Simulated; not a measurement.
Input

```
crystal:
  lattice:
    - [0.0, 3.9700230531, 3.9700230531]
    - [3.9700230531, 0.0, 3.9700230531]
    - [3.9700230531, 3.9700230531, 0.0]
  atoms:
    - { symbol: Na, position: [0.25, 0.25, 0.25] }
    - { symbol: Na, position: [0.0, 0.0, 0.0] }
    - { symbol: Ag, position: [0.625, 0.625, 0.625] }
    - { symbol: Ag, position: [0.125, 0.625, 0.625] }
    - { symbol: Ag, position: [0.625, 0.125, 0.625] }
    - { symbol: Ag, position: [0.625, 0.625, 0.125] }
basis:
  ecutwfc: 420
kpoints:
  mp_grid: { grid: [8, 8, 8] }
hamiltonian:
  xc: pbe
scf:
  occupations: { method: gaussian, width: 0.1 }
output:
  forces: true
  stress: true
  eigenvalues: true
  write_density: true
  write_potential: true
  elf: true
  volumetric_format: npy
```

Launched as:

```sh
dft run input.yaml --threads 1 --pin off --max-ram 2560MiB --backend cpu --events-out ev --progress --plain --runs-dir out
```

Below, planes, directions and counts refer to the conventional cell (a = 7.94 Å, b = 7.94 Å, c = 7.94 Å, α = 90.00°, β = 90.00°, γ = 90.00°).

Space group Fd-3m; a cell that goes back to a database of computed crystals (as listed there, or changed since), not necessarily the ambient phase; a generated structure, not necessarily the stable one; changed on purpose from its base cell (volume × 0.97).

Theory: DFT PBE, scalar-relativistic, plane waves, PAW.

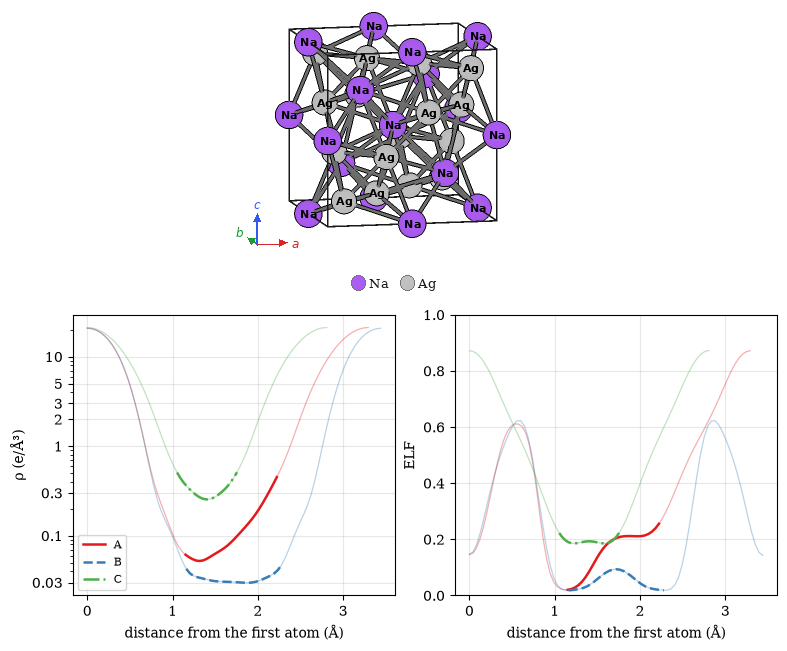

NaAg2. Valence electron density and ELF along straight lines between neighbouring atoms. Thin, pale parts lie inside the atomic spheres. The structure is drawn too.

In a PAW calculation such maps are meaningful between the atoms, not at the nuclei.

### Which curve belongs to which contact (Ag–Ag, Na–Ag and Na–Na)? The first atom named is at distance zero.

Curve A: Na–Ag (3.29 Å): ρ at the midpoint is about 0.08 e/Å³, with its minimum of 0.05 e/Å³ about 1.3 Å from Na; the ELF is about 0.20 at the midpoint: no localised pair shows between them. Curve B: Na–Na (3.44 Å): the density is about 0.03 e/Å³ at the midpoint; the ELF is about 0.10 at the midpoint; no shared electron pair shows on this line. Curve C: Ag–Ag (2.81 Å): ρ is about 0.25 e/Å³ halfway; the ELF is about 0.20 at the midpoint (no localised pair shows between them).

Time and hardware: the PBE single point behind this (6 atoms in its input) took 22 s on one thread of Arm Neoverse N1, with a peak memory of 0.43 GiB. The host was shared with other jobs. The program was a development build.
